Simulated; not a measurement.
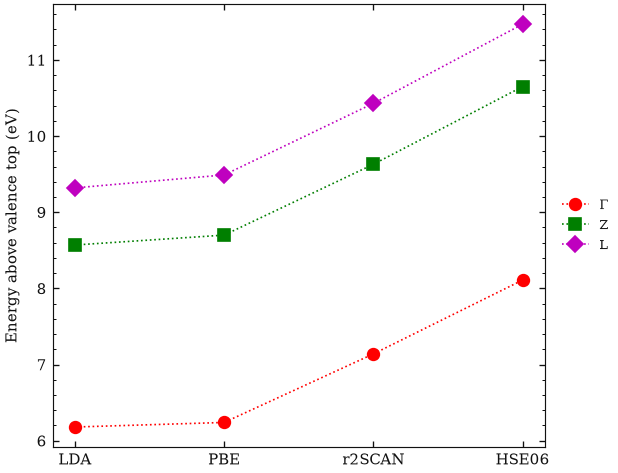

Lowest conduction level at each named k point, counted from the valence-band top at Γ, by several methods on one cell of corundum-type Al₂O₃, space group R-3c, 10 atoms in the primitive cell, relaxed with r2SCAN; a = 4.759 Å, c = 12.995 Å (hexagonal axes). All runs are without spin-orbit coupling and carry no moments. In reduced coordinates of the cell that was run, Z is (0.5, 0.5, 0.5) and L is (0.5, 0, 0). The cell is at 8 GPa in PBE.

| method | program | Γ (eV) | Z (eV) | L (eV) |
| --- | --- | --- | --- | --- |
| LDA | unnamed code | 6.18 | 8.57 | 9.32 |
| PBE | unnamed code | 6.24 | 8.70 | 9.49 |
| r2SCAN | unnamed code | 7.14 | 9.63 | 10.43 |
| HSE06 | unnamed code | 8.11 | 10.65 | 11.47 |

> Estimate the PBE0 values. It was run as: PBE0, built-in PAW set, 4×4×4 k mesh, 420 eV cutoff, fixed occupations.

PBE0 keeps the long-range exact exchange that HSE06 screens off, so it lies above HSE06, here by 0.75 eV at Γ. PBE0 gives 8.86 eV at Γ, 11.42 eV at Z and 12.24 eV at L, which is +2.62 eV from PBE at Γ.

> Does PBE0 shift these levels rigidly from PBE?

The shifts are +2.62 eV at Γ, +2.72 eV at Z and +2.75 eV at L, and at points that aren't plotted +2.64 eV (F), +2.75 eV (B) and +2.77 eV (Q): over the named points that both runs hold, a spread of 0.15 eV on a mean of 2.71 eV, so one shift describes them well.

> How do the methods rank at Γ?

From low to high: LDA 6.18, PBE 6.24, r2SCAN 7.14, HSE06 8.11, PBE0 8.86 eV.

Settings. LDA: built-in PAW set, 6×6×6 k mesh, 420 eV cutoff, fixed occupations. PBE: built-in PAW set, 6×6×6 k mesh, 420 eV cutoff, Fermi-Dirac smearing of 0.02 eV. r2SCAN: built-in PAW set, 6×6×6 k mesh, 500 eV cutoff, fixed occupations. HSE06: built-in PAW set, 4×4×4 k mesh, 420 eV cutoff, fixed occupations.

These are five of the 6 methods that were run on this cell. LDA, r2SCAN, HSE06 and PBE0: the PAW data sets were made with another functional. LDA, GGA and most meta-GGA functionals understate gaps. In reduced coordinates of the cell that was run, F is (0.5, 0.5, 0), B is (0.766, 0.5, 0.234) and Q is (0.633, 0.367, 0).

Wall-clock times with 10 atoms in the input: LDA single point, 2 s; PBE band structure, 3.1 s; r2SCAN single point, 4.8 s; PBE0 single point, 51 s; HSE06 single point, 52 s. They ran on 4 threads of Arm Neoverse V1. Launch command: `dft run input.yaml --threads 4 --pin off --max-ram 7372MiB --backend cpu --events-out ev --progress --plain --runs-dir out`. The times give a sense of scale, and aren't a controlled comparison. The hosts were shared, and the program was a development build.
